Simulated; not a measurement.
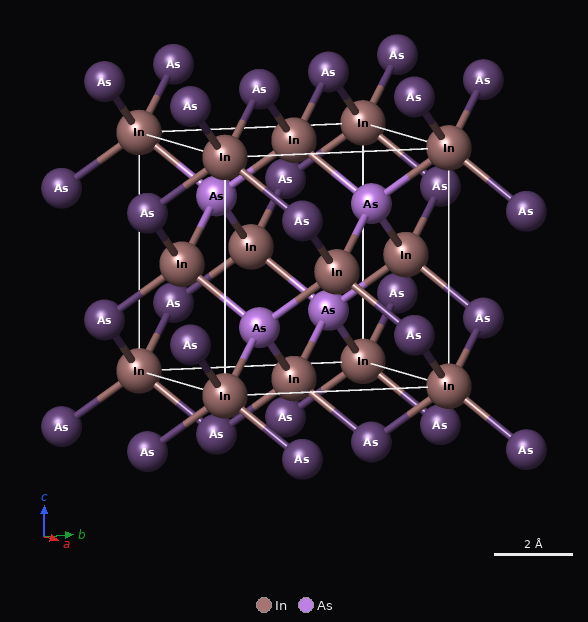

Figure 1. The structure as given in the input (ball-and-stick view of the cell 4 times as large as that of the calculation, set on its symmetry axes, seen slightly off an axis; neighbours outside the cell are drawn fainter). An atom can appear more than once, as a periodic image. Near neighbours in the periodic cell (some may lie outside the picture): In has 4 As at 2.69 Å; As has 4 In at 2.69 Å.

## Run report: InAs, geometry relaxation

InAs (2 atoms in the cell), computed with DFT, LDA, dispersion d3bj, plane waves, PAW, no spin polarisation.

The structure was built on a prototype by a generator; it need not be a known phase.

What the program printed
```
Warning: the engine holds no damping parameters fitted to this dispersion correction and functional, so the run takes those fitted to pbe (hamiltonian.dispersion, under Limitations)
scf.n_extra_bands = 16 over 14 filled bands (N_el = 28.0): the run solves 30 bands
Engine: dft, x86_64-unknown-linux-gnu
Pseudopotentials: kind: paw
Pseudopotential: In, paw, valence charge 13, recommended cutoff 420 eV (normal), In.paw
Pseudopotential: As, paw, valence charge 15, recommended cutoff 420 eV (normal), As.paw
Functional definition: SPW92
  exchange = slater_x
  correlation = pw_c
Crystal: 2 atoms, lattice volume = 60.000 Å³
Basis set: ecut = 420 eV, 1211 PW (Γ)
Bands: 30, of which v1, the nominal top of the filled ones, is band 14 counted from 1 (13 counted from 0)
Symmetry: 24 space group operations
Space group: F-43m (ITA 216), of the structure as read, at distance tolerance 3.9e-5 Å
k-points: 35 of 729 (time reversal used)
Non-local potential: In, projectors of the file, l = 0: 2, l = 1: 2, l = 2: 2, l = 3: 2
Non-local potential: As, projectors of the file, l = 0: 2, l = 1: 2, l = 2: 3, l = 3: 1
PAW form: soft (Blöchl's): semilocal exchange-correlation on the pseudo side does not see the compensation charge
PAW frozen core: In, regenerated for the run's functional, and the local potential with it (the file was generated under x = pbe(κ = 0.804, μ = 0.2195149727645171), c = pbe(β = 0.06672455060314922))
PAW frozen core: As, regenerated for the run's functional, and the local potential with it (the file was generated under x = pbe(κ = 0.804, μ = 0.2195149727645171), c = pbe(β = 0.06672455060314922))
PAW one-centre angular grid: In, 590 points (default); XC on 64 Gauss nodes
PAW one-centre angular grid: As, 590 points (default); XC on 64 Gauss nodes
Initial density: superposition of atomic densities (neutral atoms: chi_scale 0, normalization atom), corrected by the library's trained network
Initial wavefunctions: pseudopotential atomic-orbital guess
Functional: x = slater, c = lda
SCF iter   1: F=—  HF=-10231.763275 eV  |F-HF|=—  |Δ(HF+E_count)|=         —  Δρ=6.63e-3  dr2=2.49e-2  ethr=1.77e-3  ⟨swp⟩=6.3  Hψ=5033  notcnv=0  defer=107
preconditioner: auto → none  [insulator: Δε(μ)=0.577 eV  Ē_g=21.833 eV  σ=0.020 eV  W_gap=0.67  n_scr=14 (ndim 8)  ℏωp=20.3 eV  f_vac=0.126  D(μ)=0.09/eV (n_scr^D=0)  ε∞_Penn≈1.9]
SCF iter   2: F=—  HF=-10231.754019 eV  |F-HF|=—  |Δ(HF+E_count)|=   9.26e-3  Δρ=2.52e-3  dr2=1.94e-3  ethr=8.89e-5  ⟨swp⟩=2.3  Hψ=1538  notcnv=0  defer=393
SCF iter   3: F=—  HF=-10231.753715 eV  |F-HF|=—  |Δ(HF+E_count)|=   3.03e-4  Δρ=7.57e-4  dr2=3.33e-4  ethr=6.94e-6  ⟨swp⟩=2.3  Hψ=1199  notcnv=0  defer=393
SCF iter   4: F=—  HF=-10231.753635 eV  |F-HF|=—  |Δ(HF+E_count)|=   8.00e-5  Δρ=2.88e-4  dr2=2.57e-5  ethr=1.19e-6  ⟨swp⟩=2.4  Hψ=1135  notcnv=0  defer=393
SCF iter   5: F=—  HF=-10231.753635 eV  |F-HF|=—  |Δ(HF+E_count)|=   7.23e-7  Δρ=2.06e-5  dr2=2.64e-7  ethr=9.19e-8  ⟨swp⟩=2.1  Hψ=811  notcnv=0  defer=393
SCF iter   6: F=-10231.753635 eV  HF=-10231.753635 eV  |F-HF|=6.25e-8  |Δ(HF+E_count)|=   1.12e-8  Δρ=7.53e-6  dr2=2.52e-8  ethr=3.57e-10  ⟨swp⟩=4.5  Hψ=2687  notcnv=0
SCF 1 converged in 6 iterations: F = -10231.753635 eV  dr2 = 2.52e-8
  greatest PAW one-centre occupation: 0.999 electrons in one spin orbital (limit 2), on the As atom at site 1 (counted from 0), in its partial waves of l = 2
relax step   1: F+E_penalty+E_count = -10231.75363467 eV  Δ(F+E_penalty+E_count) = +0.000e0 eV  max|allowed force component| = 1.318e-16 eV/Å  Δτ_max = 0.0000 Å  P = -6.227 GPa  Ω = 60.000 Å³  (6 SCF iters, dr2 threshold 1.00e-7 eV, accepted)
Crystal: 2 atoms, lattice volume = 51.833 Å³
Basis set: ecut = 420 eV, 965 PW (Γ)
Initial density: handed on by an earlier stage of this run
Initial wavefunctions: those handed on with the density
iter 1 solved again at ethr=7.64e-5 eV; its pass at ethr=3.10e-3 eV (dr2=2.14e-2 eV) is discarded
SCF iter   1: F=—  HF=-10231.913641 eV  |F-HF|=—  |Δ(HF+E_count)|=         —  Δρ=5.29e-3  dr2=2.15e-2  ethr=7.64e-5  ⟨swp⟩=3.2  Hψ=6379  notcnv=0
preconditioner: auto → none  [insulator: Δε(μ)=1.007 eV  Ē_g=23.061 eV  σ=0.020 eV  W_gap=0.67  n_scr=14 (ndim 8)  ℏωp=21.9 eV  f_vac=0.044  D(μ)=0.09/eV (n_scr^D=0)  ε∞_Penn≈1.9]
SCF iter   2: F=—  HF=-10231.907804 eV  |F-HF|=—  |Δ(HF+E_count)|=   5.84e-3  Δρ=2.18e-3  dr2=2.12e-3  ethr=7.64e-5  ⟨swp⟩=2.8  Hψ=1704  notcnv=0
SCF iter   3: F=—  HF=-10231.907469 eV  |F-HF|=—  |Δ(HF+E_count)|=   3.35e-4  Δρ=8.13e-4  dr2=3.13e-4  ethr=7.57e-6  ⟨swp⟩=2.8  Hψ=2099  notcnv=0
SCF iter   4: F=—  HF=-10231.907437 eV  |F-HF|=—  |Δ(HF+E_count)|=   3.21e-5  Δρ=1.83e-4  dr2=9.20e-6  ethr=1.12e-6  ⟨swp⟩=2.0  Hψ=1541  notcnv=0
SCF iter   5: F=—  HF=-10231.907439 eV  |F-HF|=—  |Δ(HF+E_count)|=   1.81e-6  Δρ=3.00e-5  dr2=2.31e-7  ethr=3.28e-8  ⟨swp⟩=2.0  Hψ=1365  notcnv=0
SCF iter   6: F=-10231.907439 eV  HF=-10231.907439 eV  |F-HF|=2.64e-8  |Δ(HF+E_count)|=   9.68e-8  Δρ=8.48e-6  dr2=2.91e-8  ethr=7.14e-10  ⟨swp⟩=4.0  Hψ=2312  notcnv=0
SCF 2 converged in 6 iterations: F = -10231.907439 eV  dr2 = 2.91e-8
relax step   2: F+E_penalty+E_count = -10231.90743865 eV  Δ(F+E_penalty+E_count) = -1.538e-1 eV  max|allowed force component| = 5.233e-17 eV/Å  Δτ_max = 0.0000 Å  P = +1.364 GPa  Ω = 51.833 Å³  energy of the carried Pulay correction = +1.252e-3 eV  (6 SCF iters, dr2 threshold 2.00e-7 eV, accepted)
Crystal: 2 atoms, lattice volume = 53.133 Å³
Basis set: ecut = 420 eV, 1037 PW (Γ)
iter 1 solved again at ethr=2.73e-6 eV; its pass at ethr=3.10e-3 eV (dr2=7.63e-4 eV) is discarded
SCF iter   1: F=—  HF=-10231.911437 eV  |F-HF|=—  |Δ(HF+E_count)|=         —  Δρ=9.65e-4  dr2=7.67e-4  ethr=2.73e-6  ⟨swp⟩=3.4  Hψ=6128  notcnv=0
preconditioner: auto → none  [insulator: Δε(μ)=0.880 eV  Ē_g=22.849 eV  σ=0.020 eV  W_gap=0.67  n_scr=14 (ndim 8)  ℏωp=21.6 eV  f_vac=0.083  D(μ)=0.09/eV (n_scr^D=0)  ε∞_Penn≈1.9]
SCF iter   2: F=—  HF=-10231.911236 eV  |F-HF|=—  |Δ(HF+E_count)|=   2.01e-4  Δρ=3.99e-4  dr2=7.64e-5  ethr=2.73e-6  ⟨swp⟩=1.9  Hψ=1268  notcnv=0
SCF iter   3: F=—  HF=-10231.911226 eV  |F-HF|=—  |Δ(HF+E_count)|=   1.00e-5  Δρ=1.59e-4  dr2=1.23e-5  ethr=2.73e-7  ⟨swp⟩=2.1  Hψ=1540  notcnv=0
SCF iter   4: F=—  HF=-10231.911225 eV  |F-HF|=—  |Δ(HF+E_count)|=   6.39e-7  Δρ=3.08e-5  dr2=2.84e-7  ethr=4.41e-8  ⟨swp⟩=2.0  Hψ=1541  notcnv=0
SCF iter   5: F=-10231.911225 eV  HF=-10231.911225 eV  |F-HF|=2.12e-9  |Δ(HF+E_count)|=   4.95e-8  Δρ=5.14e-6  dr2=7.33e-9  ethr=7.14e-10  ⟨swp⟩=4.0  Hψ=2369  notcnv=0
SCF 3 converged in 5 iterations: F = -10231.911225 eV  dr2 = 7.33e-9
relax step   3: F+E_penalty+E_count = -10231.91122512 eV  Δ(F+E_penalty+E_count) = -3.786e-3 eV  max|allowed force component| = 3.874e-17 eV/Å  Δτ_max = 0.0000 Å  P = -0.339 GPa  Ω = 53.133 Å³  energy of the carried Pulay correction = +1.040e-3 eV  (5 SCF iters, dr2 threshold 2.00e-7 eV, accepted)
Crystal: 2 atoms, lattice volume = 52.869 Å³
iter 1 solved again at ethr=1.11e-7 eV; its pass at ethr=3.10e-3 eV (dr2=3.10e-5 eV) is discarded
SCF iter   1: F=—  HF=-10231.911566 eV  |F-HF|=—  |Δ(HF+E_count)|=         —  Δρ=1.91e-4  dr2=2.97e-5  ethr=1.11e-7  ⟨swp⟩=3.0  Hψ=5008  notcnv=0
preconditioner: auto → none  [insulator: Δε(μ)=0.905 eV  Ē_g=22.890 eV  σ=0.020 eV  W_gap=0.67  n_scr=14 (ndim 8)  ℏωp=21.7 eV  f_vac=0.072  D(μ)=0.09/eV (n_scr^D=0)  ε∞_Penn≈1.9]
SCF iter   2: F=—  HF=-10231.911558 eV  |F-HF|=—  |Δ(HF+E_count)|=   8.03e-6  Δρ=7.85e-5  dr2=2.96e-6  ethr=1.06e-7  ⟨swp⟩=1.4  Hψ=1069  notcnv=0
SCF iter   3: F=—  HF=-10231.911557 eV  |F-HF|=—  |Δ(HF+E_count)|=   5.34e-7  Δρ=3.09e-5  dr2=4.77e-7  ethr=1.06e-8  ⟨swp⟩=2.6  Hψ=1473  notcnv=0
SCF iter   4: F=-10231.911557 eV  HF=-10231.911557 eV  |F-HF|=2.06e-10  |Δ(HF+E_count)|=   4.68e-8  Δρ=6.26e-6  dr2=1.18e-8  ethr=7.14e-10  ⟨swp⟩=4.0  Hψ=2348  notcnv=0
SCF 4 converged in 4 iterations: F = -10231.911557 eV  dr2 = 1.18e-8
relax step   4: F+E_penalty+E_count = -10231.91155727 eV  Δ(F+E_penalty+E_count) = -3.322e-4 eV  max|allowed force component| = 3.722e-17 eV/Å  Δτ_max = 0.0000 Å  P = -0.012 GPa  Ω = 52.869 Å³  energy of the carried Pulay correction = +1.083e-3 eV  (4 SCF iters, dr2 threshold 2.00e-7 eV, accepted)
Initial wavefunctions: pseudopotential atomic-orbital guess (no wavefunctions were taken with the density)
iter 1 solved again at ethr=6.21e-7 eV; its pass at ethr=3.10e-3 eV (dr2=1.74e-4 eV) is discarded
SCF iter   1: F=—  HF=-10231.910613 eV  |F-HF|=—  |Δ(HF+E_count)|=         —  Δρ=1.10e-4  dr2=1.26e-6  ethr=6.21e-7  ⟨swp⟩=3.7  Hψ=8088  notcnv=0
preconditioner: auto → none  [insulator: Δε(μ)=0.902 eV  Ē_g=22.890 eV  σ=0.020 eV  W_gap=0.67  n_scr=14 (ndim 8)  ℏωp=21.7 eV  f_vac=0.073  D(μ)=0.09/eV (n_scr^D=0)  ε∞_Penn≈1.9]
SCF iter   2: F=—  HF=-10231.910610 eV  |F-HF|=—  |Δ(HF+E_count)|=   2.33e-6  Δρ=5.44e-5  dr2=3.98e-7  ethr=4.52e-9  ⟨swp⟩=2.0  Hψ=1473  notcnv=0
SCF iter   3: F=—  HF=-10231.910610 eV  |F-HF|=—  |Δ(HF+E_count)|=   5.71e-8  Δρ=1.55e-5  dr2=2.65e-8  ethr=1.42e-9  ⟨swp⟩=1.0  Hψ=1050  notcnv=0
SCF iter   4: F=—  HF=-10231.910610 eV  |F-HF|=—  |Δ(HF+E_count)|=   4.42e-9  Δρ=1.65e-6  dr2=1.34e-9  ethr=9.46e-11  ⟨swp⟩=2.9  Hψ=1541  notcnv=0
SCF iter   5: F=—  HF=-10231.910610 eV  |F-HF|=—  |Δ(HF+E_count)|=  4.15e-10  Δρ=7.37e-7  dr2=1.55e-10  ethr=4.80e-12  ⟨swp⟩=2.2  Hψ=1535  notcnv=0
SCF iter   6: F=-10231.910610 eV  HF=-10231.910610 eV  |F-HF|=0.00e0  |Δ(HF+E_count)|=  4.00e-11  Δρ=1.72e-7  dr2=5.08e-12  ethr=1.00e-12  ⟨swp⟩=5.8  Hψ=3029  notcnv=0
SCF 5 converged in 6 iterations: F = -10231.910610 eV  dr2 = 5.08e-12
relax step   5: F+E_penalty+E_count = -10231.91061032 eV  Δ(F+E_penalty+E_count) = +9.469e-4 eV  max|allowed force component| = 2.718e-17 eV/Å  Δτ_max = 0.0000 Å  P = -0.019 GPa  Ω = 52.869 Å³  stress off target by 1.91e-2 GPa  SCF on the basis re-selected at this cell (its energy is not comparable with the rows above)  (6 SCF iters)
```

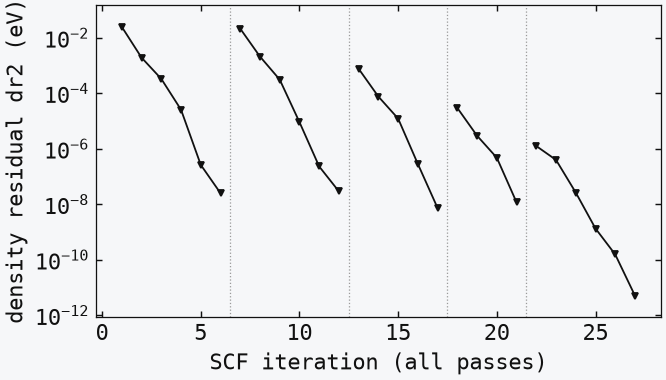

Figure 2. Convergence of the self-consistent field: density residual dr2 against the SCF iteration. The dotted lines part the SCF passes of the relaxation: geometry steps, rejected trials and re-solves on a re-selected basis. The 5 passes take 4 to 6 iterations each, 27 in all.

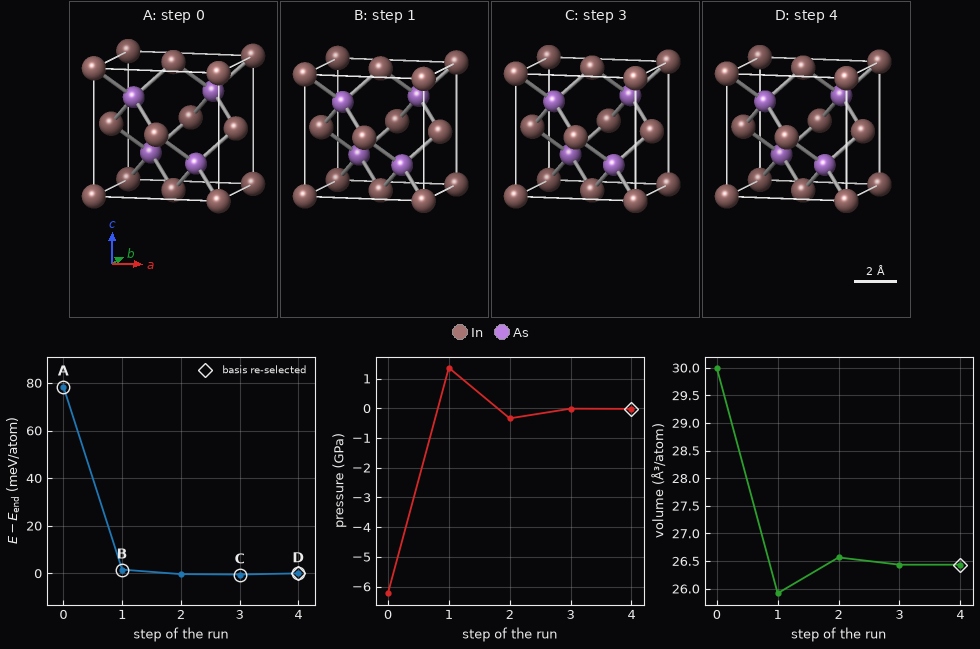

Figure 3. Frames of the relaxation (ball-and-stick view of the cell 4 times as large as that of the calculation, set on its symmetry axes, seen slightly off an axis) above the curves, on which the letters mark them (the first geometry is step 0 here and step 1 in the log).

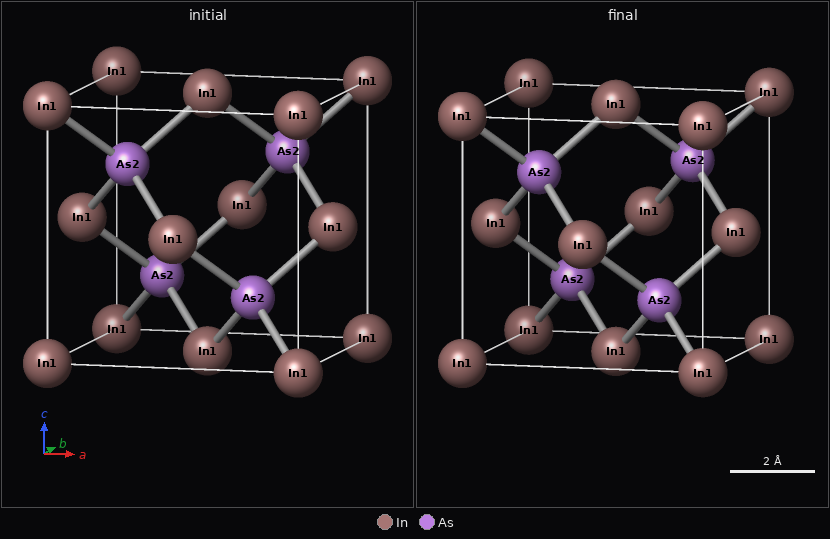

Figure 4. Before (left) and after (right) the relaxation, at one scale (ball-and-stick view of the cell 4 times as large as that of the calculation, set on its symmetry axes, seen slightly off an axis). After 3 geometry steps the energy has fallen by 79.0 meV per atom. All forces vanish by symmetry, so only the cell relaxes. The pressure goes from −6.23 to −0.02 GPa. The atoms keep their places relative to the cell (all moves are under 0.005 Å). Cell: a = b = c 6.214 → 5.958 Å (−4.1 %). Volume −11.9 %. Among the contacts that change: In1–As2 2.691 → 2.580 Å. The space group stays F-43m (No. 216). A last SCF at the same geometry on a re-selected plane-wave basis shifts the energy by +0.5 meV per atom. (Atoms are counted from 1 in the order of the input.)

```
basis re-selected at this cell: Δ(F+E_penalty+E_count) = +9.469e-4 eV, ΔP = -0.007 GPa vs the last step (what re-selecting the basis moved, of the pressure what is left beyond the Pulay correction that the steps carried, after the strain that the cell walked since its last selection, with what the two solves' SCF thresholds leave and, on support functions, any second-order correction that the steps lacked; it is no measure of the basis error at this ecutwfc). This SCF's stress stands 1.91e-2 GPa from its target on what of the cell is left free (relax.cell.stress_tol is 5.00e-2 GPa) and its largest allowed force component is 2.72e-17 eV/Å (relax.f_tol is 5.00e-3 eV/Å): within both
SCF converged after 6 iterations
Free energy (F): -10231.910610 eV
Harris-Foulkes:  -10231.910610 eV  (|F-HF|=0.00e0)
Internal energy: -10231.910505 eV  (E = F + TS)
E sigma→0 (E₀):  -10231.910557 eV
Entropy (-TS):   -0.000106 eV (-0.053 meV/atom)
Fermi energy:    8.160068 eV
--- Per-component energies (eV) ---
  E_band       = -307.706685
  E_kinetic    = 349.570874
  E_local      = -3225.360137  (includes V_loc(G=0)·N_el)
  E_nonlocal   = -294.941756
  E_hartree    = 1561.055734
  E_xc         = -293.118211
  E_vxc        = -181.520155  (∫ρ·V_xc dr)
  E_paw        = -5769.828880  (= ΣΔE_a)
  E_vpaw       = -77.566953  (= ΣTr[D̂ρ^β])
  E_aug_tail   = 0.000035  (compensation charges beyond the density's cutoff)
  E_ewald      = -2560.968974
  E_disp       = -0.678956  (pairwise vdW)
  E_core_change = 2.359766  (= ΣΔE_core)
  E_smearing   = -0.000106  (= −TS)
  E_closure    = 0.000000  (closes the sum)
  Σ components = -10231.910610   (vs F -10231.910610, Δ=0.00e0)
--- Forces (eV/Å), atoms counted from 1 ---
  atom   1  In     0.00000000    -0.00000000    -0.00000000
  atom   2  As    -0.00000000     0.00000000     0.00000000
  max |Σ_I F_I| component: 4.97e-17 eV/Å
--- Stress (GPa, compression-positive) ---
       -0.019139       0.000000       0.000000
        0.000000      -0.019139       0.000000
        0.000000       0.000000      -0.019139
  P = ⅓ Tr σ = -0.0191 GPa (-0.191 kbar)
--- Relaxed structure (4 steps of the walk, 4 accepted, 1 SCFs on fresh bases) ---
  F+E_penalty+E_count = -10231.91061032 eV   max|allowed force component| = 2.718e-17 eV/Å   (the final SCF, on the basis selected at the relaxed cell)
  cell:  # Å, volume = 52.8692 Å³
    - [2.687273919195963e-34, 2.9789109987298525, 2.9789109987298525]
    - [2.9789109987298525, 5.643714894878359e-33, 2.9789109987298525]
    - [2.9789109987298525, 2.9789109987298525, 5.529062573833624e-33]
  atoms:
    - { symbol: In, position: [-1.0046275730895191e-33, 1.0769400976306668e-33, 9.891320321164158e-34] }
    - { symbol: As, position: [0.24999999999999997, 0.24999999999999997, 0.24999999999999997] }
```

Trajectory as extended XYZ (Å, eV, eV/Å), 5 frames, from step=1 to step=5
```
2
Lattice="0.0000 3.1072 3.1072 3.1072 0.0000 3.1072 3.1072 3.1072 0.0000" Properties=species:S:1:pos:R:3:forces:R:3 step=1 energy=-10231.75363 pressure_GPa=-6.23
In    0.0000    0.0000    0.0000    0.0000   0.0000   0.0000
As    1.5536    1.5536    1.5536    0.0000   0.0000   0.0000
2
Lattice="0.0000 2.9593 2.9593 2.9593 0.0000 2.9593 2.9593 2.9593 0.0000" Properties=species:S:1:pos:R:3:forces:R:3 step=2 energy=-10231.90744 pressure_GPa=1.36
In    0.0000    0.0000    0.0000    0.0000   0.0000   0.0000
As    1.4797    1.4797    1.4797    0.0000   0.0000   0.0000
2
Lattice="0.0000 2.9839 2.9839 2.9839 0.0000 2.9839 2.9839 2.9839 0.0000" Properties=species:S:1:pos:R:3:forces:R:3 step=3 energy=-10231.91122 pressure_GPa=-0.34
In    0.0000    0.0000    0.0000    0.0000   0.0000   0.0000
As    1.4919    1.4919    1.4919    0.0000   0.0000   0.0000
2
Lattice="0.0000 2.9789 2.9789 2.9789 0.0000 2.9789 2.9789 2.9789 0.0000" Properties=species:S:1:pos:R:3:forces:R:3 step=4 energy=-10231.91156 pressure_GPa=-0.01
In    0.0000    0.0000    0.0000    0.0000   0.0000   0.0000
As    1.4895    1.4895    1.4895    0.0000   0.0000   0.0000
2
Lattice="0.0000 2.9789 2.9789 2.9789 0.0000 2.9789 2.9789 2.9789 0.0000" Properties=species:S:1:pos:R:3:forces:R:3 step=5 energy=-10231.91061 pressure_GPa=-0.02
In    0.0000    0.0000    0.0000    0.0000   0.0000   0.0000
As    1.4895    1.4895    1.4895    0.0000   0.0000   0.0000
```

The run was set up as follows.

The input
```yaml
crystal:
  lattice:
    - [0.0, 3.107232506, 3.107232506]
    - [3.107232506, 0.0, 3.107232506]
    - [3.107232506, 3.107232506, 0.0]
  atoms:
    - { symbol: In, position: [0.0, 0.0, 0.0] }
    - { symbol: As, position: [0.25, 0.25, 0.25] }
kpoints:
  mp_grid: { grid: [9, 9, 9] }
scf:
  occupations: { method: fermi_dirac, width: 0.02 }
  n_extra_bands: 16
hamiltonian:
  xc: lda
  pseudopotentials: { kind: paw }
  dispersion: d3bj
output:
  forces: true
  stress: true
relax:
  f_tol: 0.005
  max_steps: 40
  cell: {}
```

Command:
```bash
dft run input.yaml --threads 2 --pin off --max-ram 4096MiB --backend cpu --events-out ev --progress --plain --runs-dir out
```

Key numbers

| quantity | value |
| --- | --- |
| outcome | converged |
| space group (tolerance 0.01 Å) | F-43m (216) |
| electrons treated | 28 |
| free energy | −10231.9106 eV |
| Fermi energy | 8.160 eV |
| pressure | −0.02 GPa |
| final volume | 52.87 Å³ |
| largest force (length of the vector) at the end | under 0.001 eV/Å |
| final cell | a = 4.213 Å, b = 4.213 Å, c = 4.213 Å, α = 60.00°, β = 60.00°, γ = 60.00° |
| hardware | 2 threads of Intel Xeon (Granite Rapids), 64 GiB of memory available, shared host |
| wall time | 10 s (CPU time 19 s) |
| peak memory | 0.45 GiB |

Notes

Settings noted for this run: hamiltonian.xc = "lda", scf.n_extra_bands = 16, hamiltonian.dispersion = "d3bj". Notes on the run: the dispersion correction has no parameters fitted for this combination and takes those fitted for PBE.
